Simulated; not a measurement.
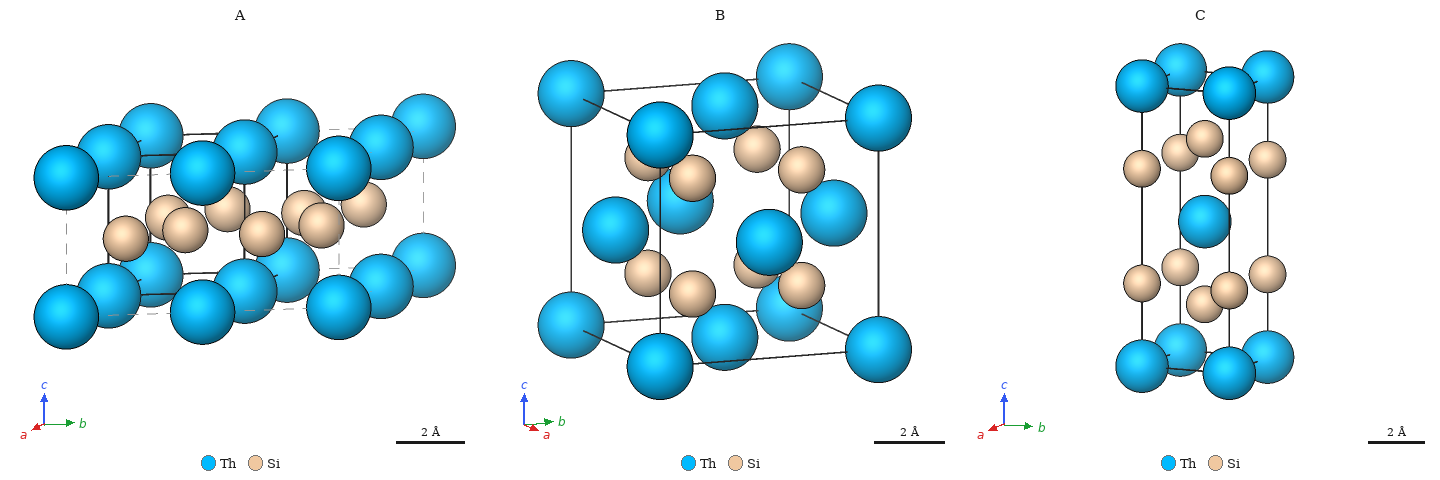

Three structures of ThSi2, each relaxed to rest (conventional cells in solid outline, small ones repeated, each panel with its own scale). Method: DFT PBE, scalar-relativistic, plane waves, PAW, without spin polarisation.

### Name the structure in each panel.

A: AlB₂ type, P6/mmm; B: fluorite (CaF₂ type), Fm-3m; C: 6 atoms a cell on a body-centred tetragonal lattice, I4/mmm.

### Rank them by energy, lowest first.

A, then C (+330 meV/atom) and B (+833 meV/atom), energies at zero smearing.

### Collect the results in a table.

| panel | structure | E − E(lowest) (meV/atom) | volume (Å³/atom) | gap (eV) |
| --- | --- | --- | --- | --- |
| A | P6/mmm | 0 | 20.5 | metal |
| C | I4/mmm | 330 | 20.5 | metal |
| B | Fm-3m | 833 | 26.3 | metal |

Some of these may be structure types tried for this composition rather than known phases, and the most stable form need not be among them. Gaps are taken on the k-mesh, the band path or extra points of each run.

Run times: 3 timed runs behind this (inputs of 3 atoms) took 30 to 74 s of wall time each, on 2 threads of Arm Neoverse V1 (where recorded). Some hosts were shared with other jobs. The program was a development build.
